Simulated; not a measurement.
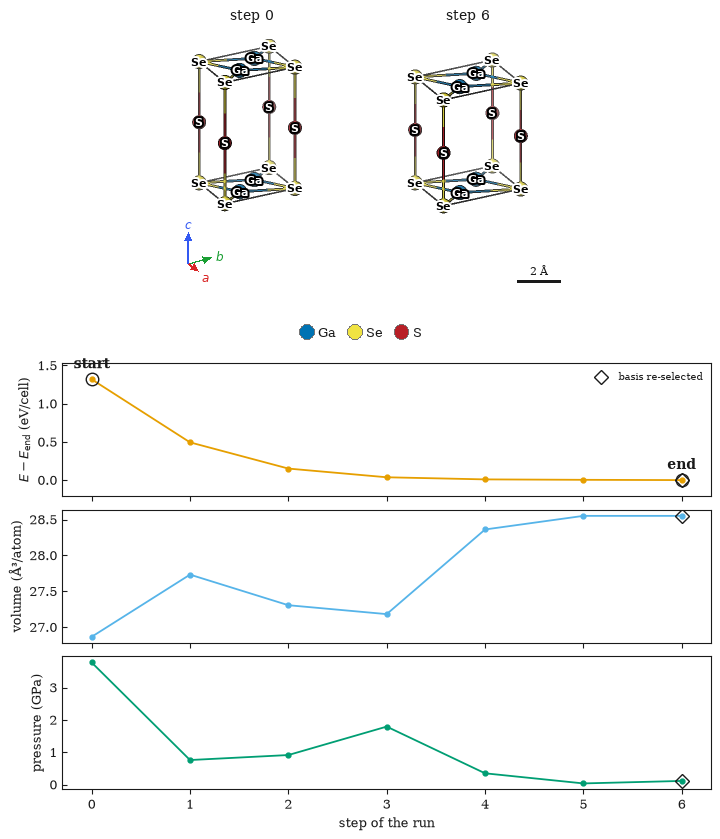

First and last geometry of a relaxation of a crystal of Ga2SeS (a generated structure, set up in P6/mmm) (coarse preliminary run), with the history of the run. A ball-and-stick model of the cell of the calculation, seen slightly off an axis.

The calculation used DFT PBE, scalar-relativistic, plane waves, PAW.

Input file:
```yaml
crystal:
  lattice:
    - [4.6263114, 0.0, 0.0]
    - [-2.3131557, 4.0065032, 0.0]
    - [0.0, 0.0, 5.79773285]
  atoms:
    - { symbol: Ga, position: [0.33333333, 0.66666667, 0.0] }
    - { symbol: Ga, position: [0.66666667, 0.33333333, 0.0] }
    - { symbol: Se, position: [0.0, 0.0, 0.0] }
    - { symbol: S, position: [0.0, 0.0, 0.5] }
basis:
  ecutwfc: 420
kpoints:
  mp_grid: { grid: [6, 6, 4] }
hamiltonian:
  xc: pbe
scf:
  occupations: { method: gaussian, width: 0.1 }
  lower_state_search: "off"
output:
  forces: true
  stress: true
  eigenvalues: true
relax:
  adjacent_minimum: "off"
  f_tol: 0.04
  max_steps: 70
  cell: { stress_tol: 0.4 }
```

Command:
```bash
dft run input.yaml --threads 1 --pin off --max-ram 2560MiB --backend cpu --events-out ev --progress --plain --runs-dir out
```

> Did the run converge, and what did it change?

It converged. The atoms keep their places relative to the cell (all moves are under 0.005 Å). Cell: a = b 4.626 → 5.102 Å (+10.3 %), c 5.798 → 5.065 Å (−12.6 %). Volume +6.3 %. Some distances before and after: Se3–S4 2.899 → 2.533 Å, Ga1–Se3 2.671 → 2.946 Å. The space group stays P6/mmm (No. 191). The energy falls by 1.318 eV per cell of the calculation in 5 accepted moves (6 points after the start). All forces vanish by symmetry, so only the cell relaxes. The pressure goes from 3.77 to 0.11 GPa. The SCF was repeated once at an unchanged geometry on a basis and grid sized afresh for the cell, which shifted the energy by 3.5 meV per cell of the calculation at most.

Time and hardware: the PBE cell relaxation behind this (4 atoms in its input) needed 21 s on one thread of Intel Xeon 6975P-C (Granite Rapids), with a peak memory of 0.46 GiB. The host was shared, so the time is rough. The program was a development build.
